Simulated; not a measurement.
## Molecular dynamics, with input and output: Gd2TeO2 (part 1 of 8)

Gd2TeO2 (disordered cell, 15 atoms in the cell), computed with DFT PBE, scalar-relativistic, plane waves, PAW, spin-polarised.

It belongs to a series of runs on one base structure; here: melt, thermostat set to 2805 K. Figures and captions count atoms from 1; the log counts them from 0 in places.

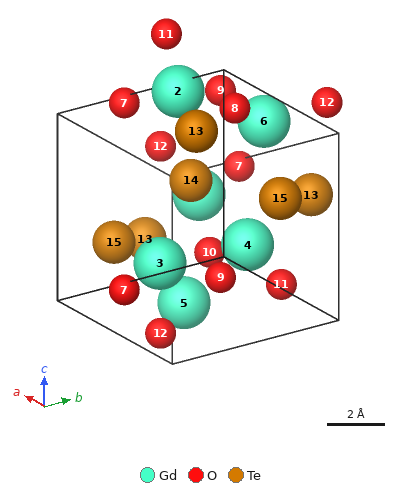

*The starting structure (spheres-only view of the cell of the calculation, seen at an oblique angle; bonded neighbours outside the cell are drawn too; atoms are numbered from 1 in the order of the input). An atom can appear more than once, as a periodic image.*

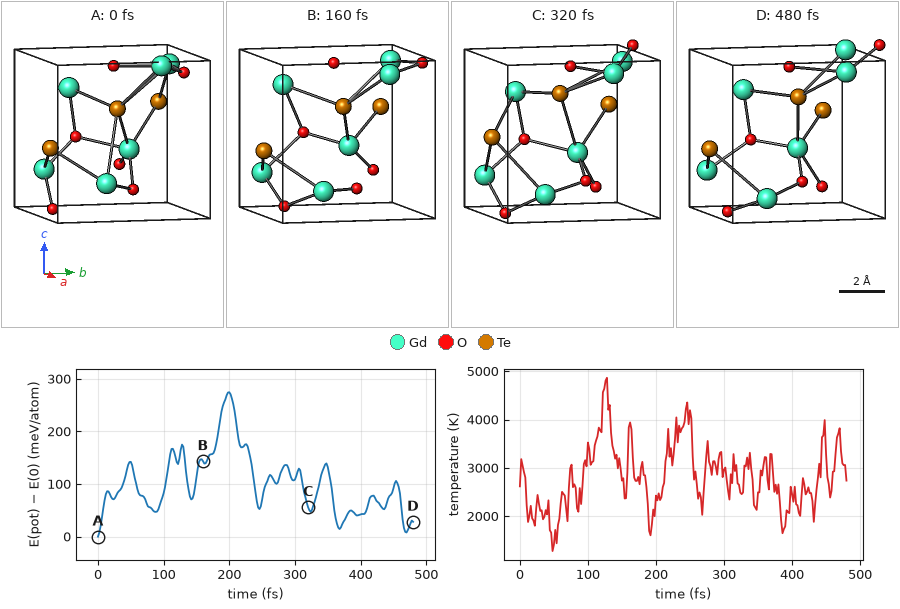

*Frames of the molecular dynamics (ball-and-stick, simulation cell, seen slightly off an axis) above the curves, on which the letters mark them.*

The trajectory kept here has 241 frames over 480 fs. The temperature starts at 2618 K, ranges from 1279 to 4864 K and averages 2831 K over the second half. The potential energy ends 28.2 meV/atom above its first value. With the common drift removed, the root-mean-square displacement is 0.82 Å, and O11 has moved furthest (1.69 Å).

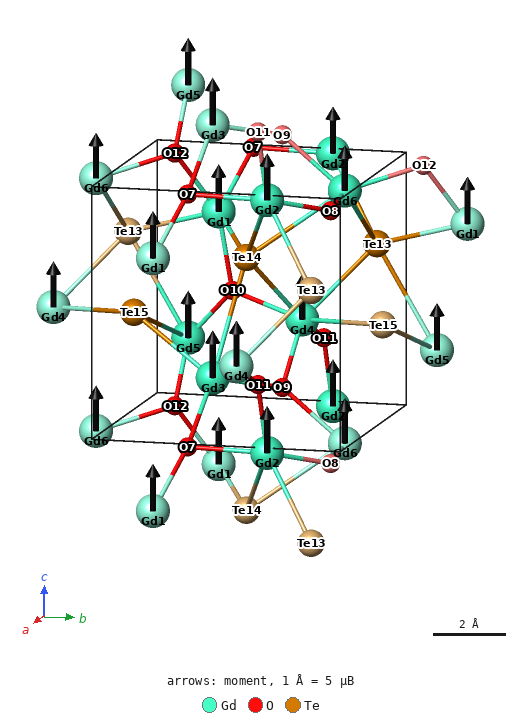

*Magnetic moments of the sites as black arrows (ball-and-stick view of the cell of the calculation, seen slightly off an axis; neighbours outside the cell are drawn fainter; atoms are numbered from 1 in the order of the input); small moments hardly show. The run is collinear, so the axis drawn is arbitrary.*

Site moments: Gd3 (6.72 μB); Gd1 (6.70 μB); Gd5 (6.69 μB); Gd2 (6.65 μB); Gd4 (6.48 μB); Gd6 (6.45 μB). They are counted near the atoms and needn't add up to the moment of the cell.

These pictures come from the run below.

The input:
```yaml
crystal:
  lattice:
    - [7.161582006, 0.0, 0.0]
    - [0.0, 7.161582006, 0.0]
    - [0.0, 0.0, 7.161582006]
  atoms:
    - { symbol: Gd, position: [0.2015201388, 0.2998750832, 0.7687767864], spin: 7.46 }
    - { symbol: Gd, position: [-0.0455370056, 0.6937218614, -0.0278564149], spin: 7.46 }
    - { symbol: Gd, position: [0.6961829098, 0.406450418, 0.2075572127], spin: 7.46 }
    - { symbol: Gd, position: [0.3070868976, 0.6636043539, 0.379052561], spin: 7.46 }
    - { symbol: Gd, position: [0.1278878046, 0.1577658399, 0.2483287908], spin: 7.46 }
    - { symbol: Gd, position: [0.476167137, 0.8793639443, 0.9307232668], spin: 7.46 }
    - { symbol: O, position: [0.9638100903, 0.3764080336, 0.9819975522] }
    - { symbol: O, position: [0.7547234669, 0.8962192983, 0.9031306204] }
    - { symbol: O, position: [0.501803791, 0.6354537302, 0.1441649344] }
    - { symbol: O, position: [0.1816999371, 0.3494166509, 0.4548541087] }
    - { symbol: O, position: [0.0332363715, 0.6777098965, 0.2562667018] }
    - { symbol: O, position: [0.3299007116, 0.1569111405, 0.0164445509] }
    - { symbol: Te, position: [0.1116992027, 0.9120127361, 0.6545111117] }
    - { symbol: Te, position: [0.5781934769, 0.5105515788, 0.6666401357] }
    - { symbol: Te, position: [0.6024449621, 0.0650518279, 0.43225952] }
basis:
  ecutwfc: 420
kpoints:
  mp_grid: { grid: [1, 1, 1] }
hamiltonian:
  xc: pbe
scf:
  occupations: { method: gaussian, width: 0.1 }
  lower_state_search: "off"
  convergence: { dr2_threshold: 1.0e-06 }
output:
  forces: true
  stress: true
  eigenvalues: true
  populations: true
magnetization:
  spin_polarized: true
md:
  timestep: 2.0
  n_steps: 240
  ensemble: nvt_langevin
  friction: 0.04
  temperature: 2805
  initial_velocities: maxwell_boltzmann
  seed: 567028
```

Launched with:
```bash
dft run input.yaml --threads 8 --pin off --max-ram 14336MiB --backend cpu --events-out ev --progress --plain --runs-dir out
```

Output:
```
Warning: md: disabling space-group detection — thermal motion breaks the input geometry's symmetry, so no spatial operation reduces the k-mesh or symmetrises the density; time reversal is kept, so that k and −k are solved as one point where they differ and the mesh holds both, and exact exchange and, on two spinor components, a DFT+U term hold to it where the run has them: on two components no moment then forms, and a state that bears one, which a typed moment (crystal.atoms[].spin; refused beside efield: under a hybrid functional) reaches, can lie lower, under hf by electronvolts; crystal.symmetry.detect: false (a key that needs symmetry detection or time reversal refuses this as the deck is read) with time_reversal: false beside it drops time reversal too
Warning: scf.convergence.dr2_threshold = 1e-6 eV is looser than this run's default, which is 1e-7 eV or tighter. The error in the forces grows as the threshold's square root, so leave the key out unless less accurate forces are enough
Warning: output.stress: scf.convergence.dr2_threshold = 1e-6 eV is looser than the 1.5e-9 eV advised for a printed stress (1e-10 eV for each atom of the cell: 15). What an SCF threshold leaves in a stress goes as its square root, and in the free energy as the threshold itself, and one threshold admits the most on a small cell: of the crystals measured, under no hybrid functional and no lock of the moments, on runs that ended without the residual-converged pass, on stresses that held no estimate of that error, the worst erred by over 100 MPa in a component at 1e-7 eV an atom and by under 5 at 1e-10. Set scf.convergence.dr2_threshold to 1.5e-9 eV or tighter. The threshold is an SCF's pass mark: one that does not reach it within its budget of iterations ends unconverged, or closes short of it on a stop that the run arms, and scf.convergence.dr2_threshold's page says what that costs each kind of run
Gd: projections on atomic orbitals take those of the free atom [Kr 4d10] 4f7 5s2 5p6 5d1 6s2, of charge +0.00 (hamiltonian.pseudopotentials.projection_atoms); the dataset's partial waves leave at most 2.5e-4 of an orbital's norm unspanned inside its sphere
Engine: dft, aarch64-unknown-linux-gnu
Pseudopotentials: kind: paw
Pseudopotential: Gd, paw, valence charge 18, recommended cutoff 420 eV (normal), Gd.paw
Pseudopotential: O, paw, valence charge 6, recommended cutoff 420 eV (normal), O.paw
Pseudopotential: Te, paw, valence charge 16, recommended cutoff 420 eV (normal), Te.paw
Functional definition: PBE
  parameter kappa = 0.804
  parameter beta = 0.06672455060314922
  exchange = pbe_x(kappa = kappa, mu = beta*pi^2/3)
  correlation = pbe_c(beta = beta)
Crystal: 15 atoms, lattice volume = 367.305 Å³
Basis set: ecut = 420 eV, 7123 PW (Γ), exchange–correlation on 96×96×96 points (8 copies of the dense FFT grid, shifted against one another)
Bands: 143, of which v1, the nominal top of the filled ones, is band 96 counted from 1 (95 counted from 0)
Symmetry: 1 space group operations
k-points: 1
Non-local potential: Gd, projectors of the file, l = 0: 3, l = 1: 2, l = 2: 2, l = 3: 3
Non-local potential: O, projectors of the file, l = 0: 2, l = 1: 2, l = 2: 1
Non-local potential: Te, projectors of the file, l = 0: 2, l = 1: 2, l = 2: 2, l = 3: 2
PAW form: soft (Blöchl's): semilocal exchange-correlation on the pseudo side does not see the compensation charge
PAW one-centre angular grid: Gd, 590 points (default); XC on 64 Gauss nodes
PAW one-centre angular grid: O, 110 points (default); XC on 64 Gauss nodes
PAW one-centre angular grid: Te, 590 points (default); XC on 64 Gauss nodes
Initial density: superposition of atomic densities (chi_scale 0.1, normalization cell, long waves kept (reshape's long-wave potential 0.12 eV rms))
Starting moments: Σ|m| = 44.76 μB on 6 of 15 sites
Initial wavefunctions: pseudopotential atomic-orbital guess
Functional: x = pbe(κ = 0.804, μ = 0.2195149727645171), c = pbe(β = 0.06672455060314922)
SCF iter   1: F=—  HF=-80366.884050 eV  |F-HF|=—  |Δ(HF+E_count)|=         —  Δρ=3.35e-1 (↑1.92e-1 ↓3.35e-1)  dr2=1.05e3  dr2_m=6.74e1  M=25.557 μB ∫|m|=25.613 μB  β_m=0.03  ethr=3.10e-3  ⟨swp⟩=6.0  Hψ=1005  notcnv=0
Mixer restart at iter 1: flushing history
preconditioner: auto → Kerker (q_TF=auto, 2.449 Å⁻¹)  [metal: Δε(μ)=0.005 eV  Ē_g=11.046 eV  σ=0.100 eV  W_gap=0.03  n_scr=80 (ndim 8)  ℏωp=23.7 eV  f_vac=0.026  D(μ)=61.98/eV (n_scr^D=1020)]
spin=Collinear: Kerker preconditioning applied to the charge; magnetization (m = ρ↑ − ρ↓) channel mixes plain (no charge-response kernel on spin).
SCF iter   2: F=—  HF=-80352.279068 eV  |F-HF|=—  |Δ(HF+E_count)|=    1.46e1  Δρ=2.72e-1 (↑1.77e-1 ↓2.72e-1)  dr2=6.26e2  dr2_m=7.62e1  M=30.898 μB ∫|m|=31.701 μB  β_m=0.03  ethr=3.10e-3  ⟨swp⟩=2.5  Hψ=514  notcnv=0  defer=46
Mixer restart at iter 2: flushing history
SCF iter   3: F=—  HF=-80346.542687 eV  |F-HF|=—  |Δ(HF+E_count)|=    5.74e0  Δρ=1.75e-1 (↑1.66e-1 ↓1.75e-1)  dr2=2.13e2  dr2_m=6.67e1  M=36.825 μB ∫|m|=37.407 μB  β_m=0.05  ethr=3.10e-3  ⟨swp⟩=3.0  Hψ=474  notcnv=0  defer=46
Mixer restart at iter 3: flushing history
SCF iter   4: F=—  HF=-80345.547731 eV  |F-HF|=—  |Δ(HF+E_count)|=   9.95e-1  Δρ=1.58e-1 (↑1.56e-1 ↓1.58e-1)  dr2=6.24e1  dr2_m=7.35e1  M=39.963 μB ∫|m|=40.650 μB  β_m=0.01  ethr=3.10e-3  ⟨swp⟩=3.5  Hψ=417  notcnv=0  defer=53
Mixer restart at iter 4: flushing history
SCF iter   5: F=—  HF=-80345.400965 eV  |F-HF|=—  |Δ(HF+E_count)|=   1.47e-1  Δρ=1.54e-1 (↑1.54e-1 ↓1.51e-1)  dr2=4.71e1  dr2_m=7.18e1  M=40.000 μB ∫|m|=40.775 μB  β_m=0.06  ethr=3.10e-3  ⟨swp⟩=1.5  Hψ=301  notcnv=0  defer=46
Mixer restart at iter 5: flushing history
SCF iter   6: F=—  HF=-80345.942395 eV  |F-HF|=—  |Δ(HF+E_count)|=   5.41e-1  Δρ=1.49e-1 (↑1.44e-1 ↓1.49e-1)  dr2=3.24e1  dr2_m=6.79e1  M=40.000 μB ∫|m|=41.152 μB  β_m=0.05  ethr=3.10e-3  ⟨swp⟩=2.5  Hψ=347  notcnv=0  defer=46
Mixer restart at iter 6: flushing history
SCF iter   7: F=—  HF=-80346.425709 eV  |F-HF|=—  |Δ(HF+E_count)|=   4.83e-1  Δρ=1.44e-1 (↑1.38e-1 ↓1.44e-1)  dr2=2.65e1  dr2_m=6.39e1  M=40.011 μB ∫|m|=41.538 μB  β_m=0.10  ethr=3.10e-3  ⟨swp⟩=2.5  Hψ=313  notcnv=0  defer=45
Mixer restart at iter 7: flushing history
SCF iter   8: F=—  HF=-80346.359769 eV  |F-HF|=—  |Δ(HF+E_count)|=   6.59e-2  Δρ=1.33e-1 (↑1.26e-1 ↓1.33e-1)  dr2=1.55e1  dr2_m=5.48e1  M=40.202 μB ∫|m|=41.810 μB  β_m=0.35  ethr=3.10e-3  ⟨swp⟩=1.5  Hψ=314  notcnv=0  defer=45
Mixer restart at iter 8: flushing history
SCF iter   9: F=—  HF=-80345.476407 eV  |F-HF|=—  |Δ(HF+E_count)|=   8.83e-1  Δρ=9.48e-2 (↑8.58e-2 ↓9.48e-2)  dr2=1.18e1  dr2_m=2.59e1  M=40.035 μB ∫|m|=41.568 μB  β_m=1.00  ethr=3.10e-3  ⟨swp⟩=2.5  Hψ=538  notcnv=0  defer=39
SCF iter  10: F=—  HF=-80341.305544 eV  |F-HF|=—  |Δ(HF+E_count)|=    4.17e0  Δρ=4.36e-2 (↑1.94e-2 ↓4.36e-2)  dr2=9.97e0  dr2_m=2.51e0  M=40.491 μB ∫|m|=41.673 μB  β_m=0.30  ethr=3.10e-3  ⟨swp⟩=3.5  Hψ=516  notcnv=0  defer=39
SCF iter  11: F=—  HF=-80349.908263 eV  |F-HF|=—  |Δ(HF+E_count)|=    8.60e0  Δρ=6.34e-2 (↑1.58e-2 ↓6.34e-2)  dr2=2.20e1  dr2_m=3.45e0  M=40.000 μB ∫|m|=41.559 μB  β_m=0.30  ethr=3.10e-3  ⟨swp⟩=2.5  Hψ=529  notcnv=0  defer=45
SCF iter  12: F=—  HF=-80353.756454 eV  |F-HF|=—  |Δ(HF+E_count)|=    3.85e0  Δρ=3.59e-2 (↑1.82e-2 ↓3.59e-2)  dr2=5.31e0  dr2_m=1.94e0  M=41.939 μB ∫|m|=42.335 μB  β_m=1.00  ethr=3.10e-3  ⟨swp⟩=2.5  Hψ=419  notcnv=0  defer=45
SCF iter  13: F=—  HF=-80354.346922 eV  |F-HF|=—  |Δ(HF+E_count)|=   5.90e-1  Δρ=1.28e-2 (↑1.28e-2 ↓1.27e-2)  dr2=3.61e0  dr2_m=6.13e-2  M=41.992 μB ∫|m|=42.279 μB  β_m=0.30  ethr=2.77e-3  ⟨swp⟩=2.5  Hψ=500  notcnv=0  defer=44
SCF iter  14: F=—  HF=-80355.623848 eV  |F-HF|=—  |Δ(HF+E_count)|=    1.28e0  Δρ=1.18e-2 (↑1.18e-2 ↓1.04e-2)  dr2=2.37e0  dr2_m=1.10e-1  M=42.000 μB ∫|m|=42.387 μB  β_m=1.00  ethr=1.88e-3  ⟨swp⟩=2.5  Hψ=293  notcnv=0  defer=44
SCF iter  15: F=—  HF=-80355.970829 eV  |F-HF|=—  |Δ(HF+E_count)|=   3.47e-1  Δρ=8.33e-3 (↑8.33e-3 ↓5.83e-3)  dr2=1.09e0  dr2_m=3.63e-2  M=41.998 μB ∫|m|=42.428 μB  β_m=0.30  ethr=1.24e-3  ⟨swp⟩=3.0  Hψ=349  notcnv=0  defer=38
Mixer restart at iter 15: flushing history
spin-set hold released at iteration 15 (site moments' squared step at or under half its running peak, from the soft ceiling on): the magnetisation degrees of freedom join the quasi-Newton model from the next iteration; the mixer history was flushed
SCF iter  16: F=—  HF=-80356.218654 eV  |F-HF|=—  |Δ(HF+E_count)|=   2.48e-1  Δρ=5.53e-3 (↑4.99e-3 ↓5.53e-3)  dr2=2.75e-1  dr2_m=5.95e-2  M=41.853 μB ∫|m|=42.262 μB  β_m=0.54  ethr=5.67e-4  ⟨swp⟩=2.5  Hψ=418  notcnv=0  defer=38
SCF iter  17: F=—  HF=-80356.742189 eV  |F-HF|=—  |Δ(HF+E_count)|=   5.24e-1  Δρ=8.59e-3 (↑4.41e-3 ↓8.59e-3)  dr2=8.69e-1  dr2_m=2.31e-2  M=41.996 μB ∫|m|=42.449 μB  β_m=0.48  ethr=1.43e-4  ⟨swp⟩=3.0  Hψ=568  notcnv=0  defer=38
SCF iter  18: F=—  HF=-80356.552142 eV  |F-HF|=—  |Δ(HF+E_count)|=   1.90e-1  Δρ=2.47e-3 (↑1.11e-3 ↓2.47e-3)  dr2=9.53e-2  dr2_m=4.98e-3  M=41.921 μB ∫|m|=42.351 μB  β_m=0.47  ethr=1.43e-4  ⟨swp⟩=3.0  Hψ=542  notcnv=0  defer=38
SCF iter  19: F=—  HF=-80356.549224 eV  |F-HF|=—  |Δ(HF+E_count)|=   2.92e-3  Δρ=2.08e-3 (↑7.26e-4 ↓2.08e-3)  dr2=4.13e-2  dr2_m=3.17e-3  M=41.814 μB ∫|m|=42.261 μB  β_m=0.74  ethr=4.96e-5  ⟨swp⟩=1.5  Hψ=326  notcnv=0  defer=38
SCF iter  20: F=—  HF=-80356.553257 eV  |F-HF|=—  |Δ(HF+E_count)|=   4.03e-3  Δρ=2.24e-3 (↑6.81e-4 ↓2.24e-3)  dr2=4.22e-2  dr2_m=3.56e-3  M=41.862 μB ∫|m|=42.313 μB  β_m=0.59  ethr=2.15e-5  ⟨swp⟩=2.0  Hψ=454  notcnv=0  defer=38
SCF iter  21: F=—  HF=-80356.551157 eV  |F-HF|=—  |Δ(HF+E_count)|=   2.10e-3  Δρ=2.04e-3 (↑5.92e-4 ↓2.04e-3)  dr2=3.07e-2  dr2_m=3.63e-3  M=41.890 μB ∫|m|=42.347 μB  β_m=0.52  ethr=2.15e-5  ⟨swp⟩=2.0  Hψ=335  notcnv=0  defer=38
SCF iter  22: F=—  HF=-80356.550055 eV  |F-HF|=—  |Δ(HF+E_count)|=   1.10e-3  Δρ=1.76e-3 (↑3.54e-4 ↓1.76e-3)  dr2=1.95e-2  dr2_m=2.60e-3  M=41.877 μB ∫|m|=42.344 μB  β_m=0.76  ethr=1.60e-5  ⟨swp⟩=2.0  Hψ=340  notcnv=0  defer=38
SCF iter  23: F=—  HF=-80356.549457 eV  |F-HF|=—  |Δ(HF+E_count)|=   5.98e-4  Δρ=6.79e-4 (↑1.83e-4 ↓6.79e-4)  dr2=3.58e-3  dr2_m=3.24e-4  M=41.854 μB ∫|m|=42.331 μB  β_m=0.75  ethr=1.02e-5  ⟨swp⟩=1.0  Hψ=248  notcnv=0  defer=38
SCF iter  24: F=—  HF=-80356.549371 eV  |F-HF|=—  |Δ(HF+E_count)|=   8.62e-5  Δρ=3.99e-4 (↑1.22e-4 ↓3.99e-4)  dr2=1.05e-3  dr2_m=1.29e-4  M=41.823 μB ∫|m|=42.311 μB  β_m=0.70  ethr=1.87e-6  ⟨swp⟩=2.0  Hψ=337  notcnv=0  defer=38
SCF iter  25: F=—  HF=-80356.549366 eV  |F-HF|=—  |Δ(HF+E_count)|=   5.47e-6  Δρ=2.93e-4 (↑7.90e-5 ↓2.93e-4)  dr2=5.61e-4  dr2_m=7.13e-5  M=41.824 μB ∫|m|=42.313 μB  β_m=0.72  ethr=5.47e-7  ⟨swp⟩=2.0  Hψ=338  notcnv=0  defer=38
SCF iter  26: F=—  HF=-80356.549467 eV  |F-HF|=—  |Δ(HF+E_count)|=   1.02e-4  Δρ=6.06e-5 (↑3.73e-5 ↓6.06e-5)  dr2=6.19e-5  dr2_m=8.84e-7  M=41.831 μB ∫|m|=42.320 μB  β_m=0.65  ethr=2.92e-7  ⟨swp⟩=1.5  Hψ=295  notcnv=0  defer=38
SCF iter  27: F=—  HF=-80356.549463 eV  |F-HF|=—  |Δ(HF+E_count)|=   4.03e-6  Δρ=5.70e-5 (↑3.02e-5 ↓5.70e-5)  dr2=3.08e-5  dr2_m=2.10e-6  M=41.831 μB ∫|m|=42.320 μB  β_m=0.58  ethr=3.22e-8  ⟨swp⟩=2.0  Hψ=436  notcnv=0  defer=38
SCF iter  28: F=—  HF=-80356.549463 eV  |F-HF|=—  |Δ(HF+E_count)|=   6.46e-7  Δρ=4.55e-5 (↑1.30e-5 ↓4.55e-5)  dr2=2.08e-5  dr2_m=1.43e-6  M=41.829 μB ∫|m|=42.318 μB  β_m=0.62  ethr=1.60e-8  ⟨swp⟩=2.0  Hψ=352  notcnv=0  defer=38
SCF iter  29: F=—  HF=-80356.549464 eV  |F-HF|=—  |Δ(HF+E_count)|=   9.78e-7  Δρ=3.87e-5 (↑1.08e-5 ↓3.87e-5)  dr2=1.09e-5  dr2_m=1.10e-6  M=41.832 μB ∫|m|=42.320 μB  β_m=0.60  ethr=1.08e-8  ⟨swp⟩=1.5  Hψ=259  notcnv=0  defer=38
SCF iter  30: F=—  HF=-80356.549464 eV  |F-HF|=—  |Δ(HF+E_count)|=   8.38e-9  Δρ=1.44e-5 (↑8.31e-6 ↓1.44e-5)  dr2=3.56e-6  dr2_m=9.15e-8  M=41.830 μB ∫|m|=42.319 μB  β_m=0.51  ethr=5.69e-9  ⟨swp⟩=2.0  Hψ=287  notcnv=0  defer=38
SCF iter  31: F=—  HF=-80356.549464 eV  |F-HF|=—  |Δ(HF+E_count)|=   3.98e-8  Δρ=1.60e-5 (↑5.43e-6 ↓1.60e-5)  dr2=3.11e-6  dr2_m=1.59e-7  M=41.830 μB ∫|m|=42.318 μB  β_m=0.52  ethr=1.85e-9  ⟨swp⟩=1.5  Hψ=294  notcnv=0  defer=38
SCF iter  32: F=—  HF=-80356.549464 eV  |F-HF|=—  |Δ(HF+E_count)|=   8.80e-8  Δρ=1.11e-5 (↑3.07e-6 ↓1.11e-5)  dr2=1.21e-6  dr2_m=7.89e-8  M=41.830 μB ∫|m|=42.318 μB  β_m=0.50  ethr=1.62e-9  ⟨swp⟩=2.5  Hψ=335  notcnv=0  defer=38
SCF iter  33: F=-80356.549464 eV  HF=-80356.549464 eV  |F-HF|=8.48e-8  |Δ(HF+E_count)|=   2.07e-8  Δρ=3.35e-6 (↑2.05e-6 ↓3.35e-6)  dr2=1.78e-7  dr2_m=7.22e-9  M=41.831 μB ∫|m|=42.319 μB  ethr=5.21e-10  ⟨swp⟩=12.5  Hψ=1287  notcnv=0
SCF 1 converged in 33 iterations: F = -80356.549464 eV  dr2 = 1.78e-7
  greatest PAW one-centre occupation: 0.999 electrons in one spin orbital (limit 2), on the Gd atom at site 1 (counted from 0), in its partial waves of l = 0
md step     0: t =     0.00 fs  T =  2618.0 K  F+E_penalty+E_count = -80356.54946368 eV  E_kin = 5.076040 eV  P_inst = 1.1015 GPa  (33 SCF iters)
Initial density: handed on by an earlier stage of this run
Starting moments: Σ|m| = 44.76 μB on 6 of 15 sites; this step starts from the density that it was given
Initial wavefunctions: those handed on with the density
iter 1 solved again at ethr=1.79e-5 eV; its pass at ethr=3.10e-3 eV (dr2=3.44e-2 eV) is discarded
```

Cost: the PBE dynamics run behind this (15 atoms in its input) took 9.1 min of wall time on 8 threads of Arm Neoverse V1, with a peak memory of 0.7 GiB. The host was shared, and the program was a development build.
